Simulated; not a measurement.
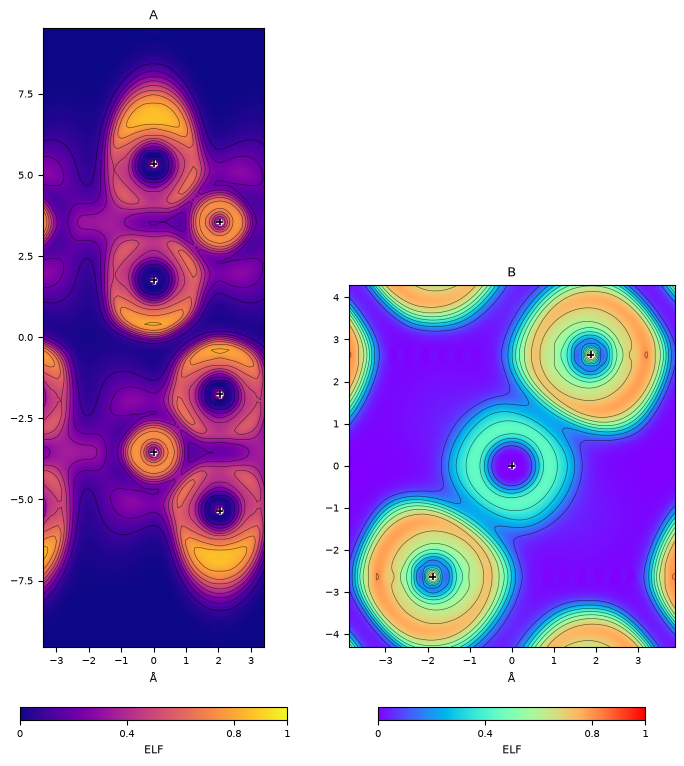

The electron localisation function of 2 systems, each on a plane through atoms (crosses mark nuclei in the plane).

All numbers below come from DFT, PBE, plane waves, PAW.

System 1: PbI2, the (110) plane of the conventional cell. Space group P-3m1; started from the 1T (CdI2) bulk prototype, which need not be the ambient phase.

```cif
data_structure
_symmetry_space_group_name_H-M 'P 1'
_symmetry_Int_Tables_number 1
_cell_length_a 4.5641
_cell_length_b 4.5641
_cell_length_c 7.0475
_cell_angle_alpha 90.000
_cell_angle_beta 90.000
_cell_angle_gamma 120.000
_cell_volume 127.14
loop_
_atom_site_label
_atom_site_type_symbol
_atom_site_fract_x
_atom_site_fract_y
_atom_site_fract_z
_atom_site_occupancy
Pb1 Pb 0.00000 0.00000 0.00000 1
I1 I 0.33333 0.66667 0.26671 1
I2 I 0.66667 0.33333 0.73329 1
```

System 2: Te2Mo (slab), the (110) plane of the calculation cell, a cut from vacuum to vacuum. Started from the bilayer, stacking AA' prototype, which need not be the ambient phase; computed without spin polarisation.

```cif
data_structure
_symmetry_space_group_name_H-M 'P 1'
_symmetry_Int_Tables_number 1
_cell_length_a 3.5405
_cell_length_b 3.5405
_cell_length_c 45.5344
_cell_angle_alpha 90.000
_cell_angle_beta 90.000
_cell_angle_gamma 120.000
_cell_volume 494.31
loop_
_atom_site_label
_atom_site_type_symbol
_atom_site_fract_x
_atom_site_fract_y
_atom_site_fract_z
_atom_site_occupancy
Mo1 Mo 0.33333 0.66667 0.22950 1
Te1 Te 0.66667 0.33333 0.26894 1
Te2 Te 0.66667 0.33333 0.19012 1
Mo2 Mo 0.66667 0.33333 0.38542 1
Te3 Te 0.33333 0.66667 0.42480 1
Te4 Te 0.33333 0.66667 0.34598 1
```

Which map belongs to which system?

Answer. Panel A is system 2, Te2Mo: the plane holds Mo and Te. Te–Mo (2.72 Å): the ELF is about 0.55 at the midpoint. Panel B is system 1, PbI2: the plane holds Pb and I. Pb–I (3.24 Å): the ELF is about 0.35 at the midpoint and 0.25 at its lowest between the atoms.

Wall-clock times: PBE single point (3 atoms), 1.7 s on 4 threads of Arm Neoverse V2; PBE band structure (6 atoms), 16 s on 4 threads of Arm Neoverse V1. Launch command of the longer: `dft run input.yaml --threads 4 --pin off --max-ram 5529MiB --backend cpu --events-out ev --progress --plain --runs-dir out`. Each time covers all that its run computed. The hosts were shared with other jobs. The program was a development build.
